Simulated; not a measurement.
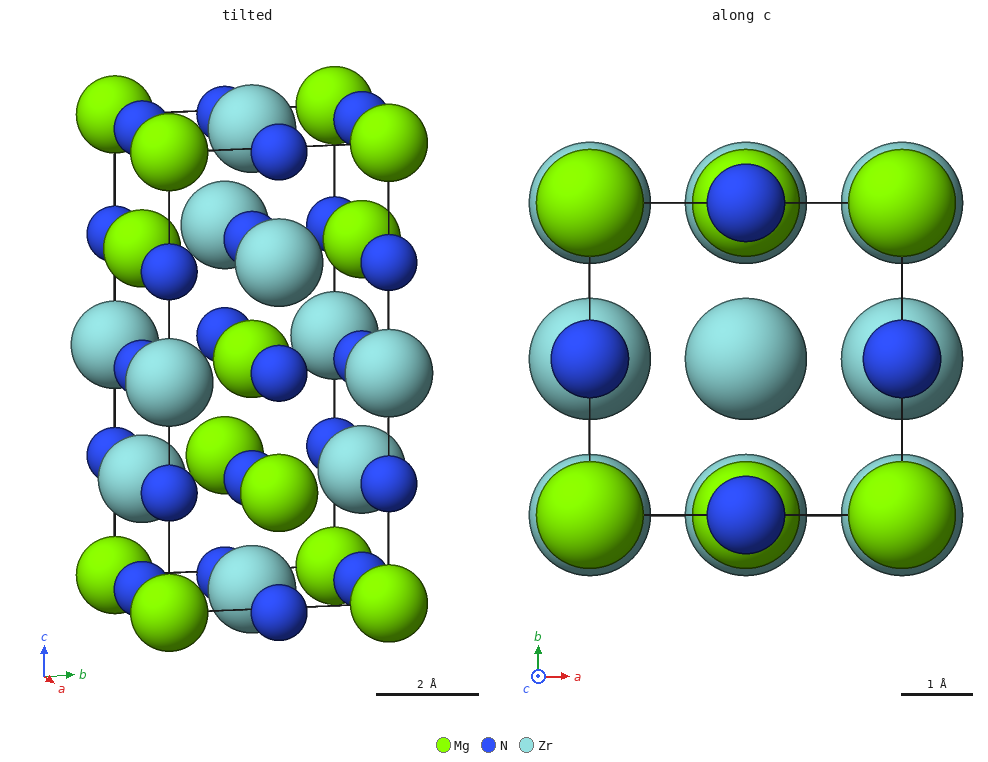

Crystal structure, spheres-only style, seen slightly off an axis and along the c axis. The box is the conventional unit cell; atoms on or close to its faces, edges and corners are drawn wherever they repeat.

MgZrN2, space group I4_1/amd (No. 141), a = 4.457 Å, b = 4.457 Å, c = 9.210 Å, α = 90.00°, β = 90.00°, γ = 90.00°. Origin of the cell: a structure type filled with these elements by a generator (whether the compound takes this form wasn't checked). Earlier steps of the study may have refined or changed the cell and positions. It was the input of a calculation with the program.

This one geometry was computed with an electronic-structure code (DFT, plane waves, PAW) at five levels of theory: PBE0, r2SCAN, PBE with spin-orbit coupling, HSE06 and PBE. It was relaxed beforehand with r2SCAN.

Which level gives the highest pressure at this volume, and what does that say about its equilibrium volume?

Highest: PBE with spin-orbit coupling (2.4 GPa) and PBE (2.4 GPa), which points to the largest equilibrium volume. Lowest, with the smallest volume: PBE0 (-2.2 GPa) and HSE06 (-2.3 GPa). Levels within 0.5 GPa of each other can't be told apart.

How does the band gap change with the level of theory?

PBE with spin-orbit coupling: a gap of 0.58 eV, direct; PBE: a gap of 0.61 eV, direct; r2SCAN: a gap of 1.01 eV, direct; HSE06: a gap of 1.60 eV, direct; PBE0: a gap of 2.27 eV, direct.

Collect the results in a table.

| level | cutoff (eV) | k-mesh of the run's cell | gap (eV) | pressure (GPa) |
| --- | --- | --- | --- | --- |
| PBE0 | 420 | 6×6×6 | 2.27 | -2.2 |
| r2SCAN | 500 | 8×8×8 | 1.01 | 0.0 |
| PBE with spin-orbit coupling | 420 | 8×8×8 | 0.58 | 2.4 |
| HSE06 | 420 | 6×6×6 | 1.60 | -2.3 |
| PBE | 420 | 8×8×8 | 0.61 | 2.4 |

Gaps are taken on the k-mesh, the band path or extra points of each run.
